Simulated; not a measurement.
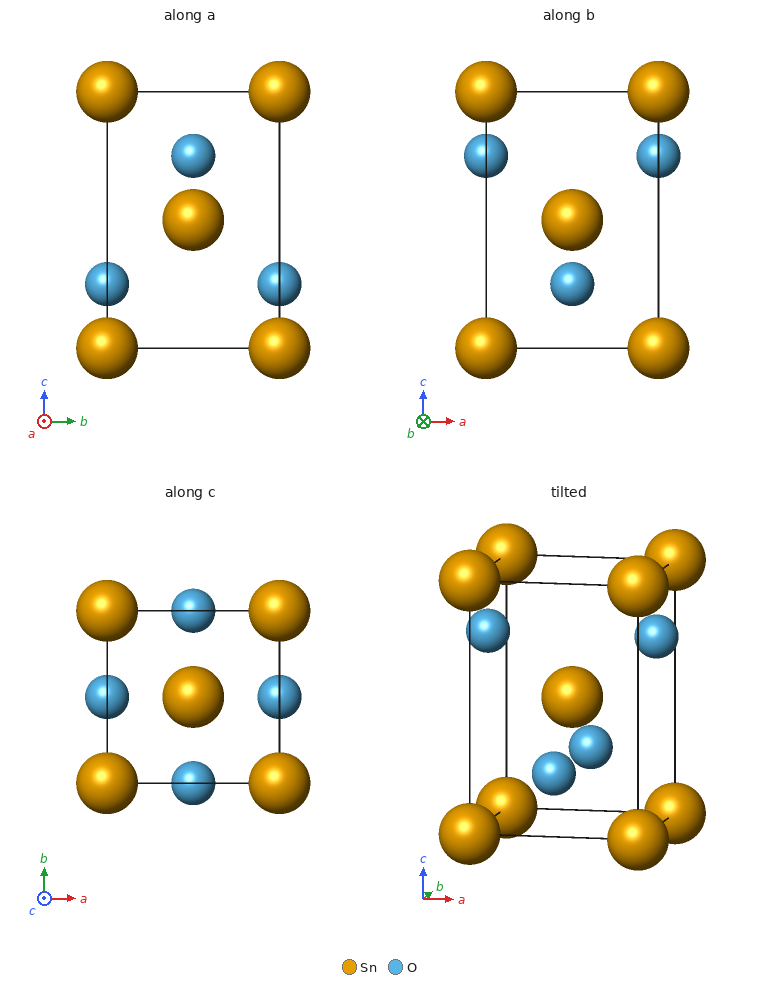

A spheres-only rendering, viewed along the a axis, along the b axis, along the c axis and slightly off an axis. Atoms at the boundary of the conventional unit cell (the box) are drawn once for each face, edge or corner they touch.

Lattice parameters: a = 3.640 Å, b = 3.640 Å, c = 5.416 Å, α = 90.00°, β = 90.00°, γ = 90.00°.

**Express the structure as a table of Wyckoff sites.**

Space group I-4m2 (No. 119).
```
atom  site       x       y       z
  Sn    2a  0.0000  0.0000  0.0000
   O    2d  0.5000  0.0000  0.2500
```

The structure comes from a structure type filled with these elements by a generator (whether the compound takes this form wasn't checked). The cell was then strained or its atoms displaced on purpose. A calculation with the program used it as input.

At this level of theory the cell isn't at rest (compressed, at 10 GPa), so its distances can differ from those at equilibrium, the more so the softer the solid.

The PBE single point behind this (2 atoms in its input) took 1.2 s (wall time) on 4 threads (processor not recorded). The program was a development build.
